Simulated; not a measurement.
```
Ti Cl
1.0
     6.44482    0.00000    0.00000
     0.00000    6.44482    0.00000
     0.00000    0.00000    6.44482
Ti Cl
4 8
Direct
  0.00000 0.00000 0.00000
  0.50000 0.50000 0.00000
  0.50000 0.00000 0.50000
  0.00000 0.50000 0.50000
  0.25000 0.25000 0.25000
  0.75000 0.75000 0.25000
  0.75000 0.25000 0.75000
  0.25000 0.75000 0.75000
  0.75000 0.25000 0.25000
  0.25000 0.75000 0.25000
  0.25000 0.25000 0.75000
  0.75000 0.75000 0.75000
```

Space group Fm-3m; started from the fluorite prototype, which need not be the ambient phase; Hubbard U of 4 eV on Ti d only; spin-polarised.

All numbers below come from DFT PBE+U, scalar-relativistic, plane waves, PAW.

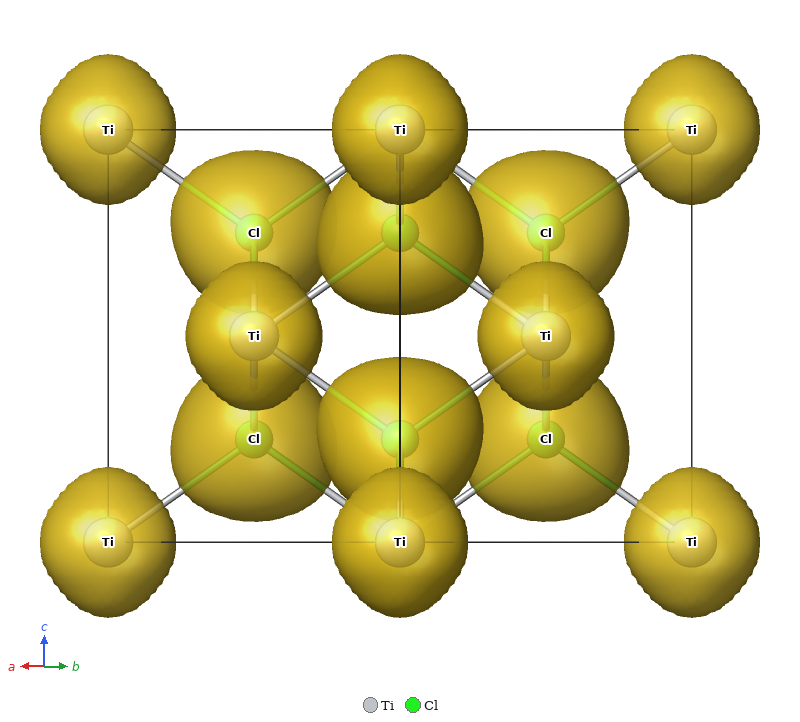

TiCl$_{2}$. Isosurface of the valence electron density at 0.2 e/Å³ (yellow), seen along [110]. Sticks mark near contacts.

In a PAW calculation such maps are meaningful between the atoms, not at the nuclei.

> What does this surface tell about the bonding?

At this value the density breaks into separate islands; it holds about 85 % of the electrons treated as valence (semicore included). It bridges none of the near contacts. It is pinched off along the sampled Ti–Cl (2.79 Å) contacts. On the grid the lowest density along these lines, outside the cores, is 0.15 e/Å³ (Ti–Cl, 2.79 Å).

> Which magnetic arrangement did the calculation end in?

Parallel moments, as they must be, since the calculation's own cell holds one magnetic site; site moments Ti: +1.7 μB (×4) in one cell of 12 atoms.

> Does the calculation give a band gap?

It is gapped, with a Kohn–Sham gap of 4.1 eV on the k-point mesh (the band edges may lie off the mesh, which would make the gap smaller).

The PBE+U single point behind this (3 atoms in its input) took 36 s on one thread of AMD EPYC (Zen 3), with a peak memory of 0.55 GiB. The command was `dft run input.yaml --threads 1 --pin off --max-ram 2560MiB --backend cpu --events-out ev --progress --plain --runs-dir out`. The host was shared with other jobs. The program was a development build.
